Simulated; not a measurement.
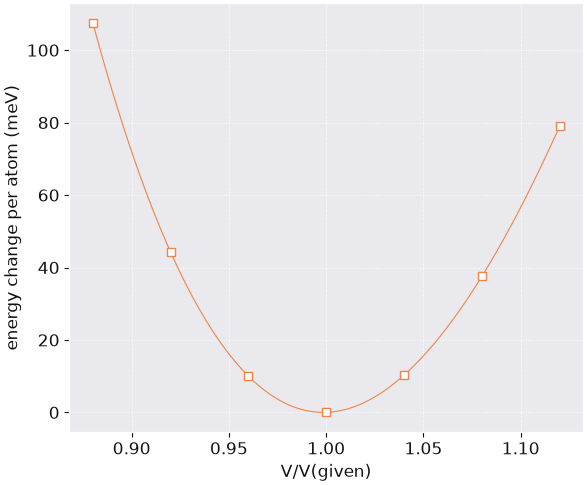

The picture above shows the energy change per atom against V/V(given).

Method: plane-wave DFT, scalar-relativistic PAW made under PBE with cores redone for the functional, no dispersion; the given relaxed cell is scaled uniformly, energy at zero smearing counts from the unscaled cell, pressure at the given Fermi-Dirac smearing is positive in compression. Level: r2SCAN, no spin polarisation.

For which of these solids was it computed?
A. Ta, Im-3m (No. 229), 18.1 Å³/atom
B. Hg, R-3m (No. 166), 26.3 Å³/atom
C. Ti, P6_3/mmc (No. 194), 17.3 Å³/atom

C, Ti: energy change per atom from 0 meV to 108 meV, V0 17.3 Å³/atom, B0 117 GPa. The others give: Hg, energy change per atom from 0.00 meV to 48.91 meV, V0 26.47 Å³/atom, B0 25.5 GPa; Ta, energy change per atom from 0 meV to 195 meV, V0 18.06 Å³/atom, B0 202 GPa.

For Hg, limits of the calculation: bonds stretch with the cell, so the curve is stiffer than the relaxed crystal.

Time and hardware: 21 timed runs behind this (r2SCAN equation of state) took 9.5 to 39 s of wall time each (median 21 s), on one thread (processor not recorded). The program was a development build.
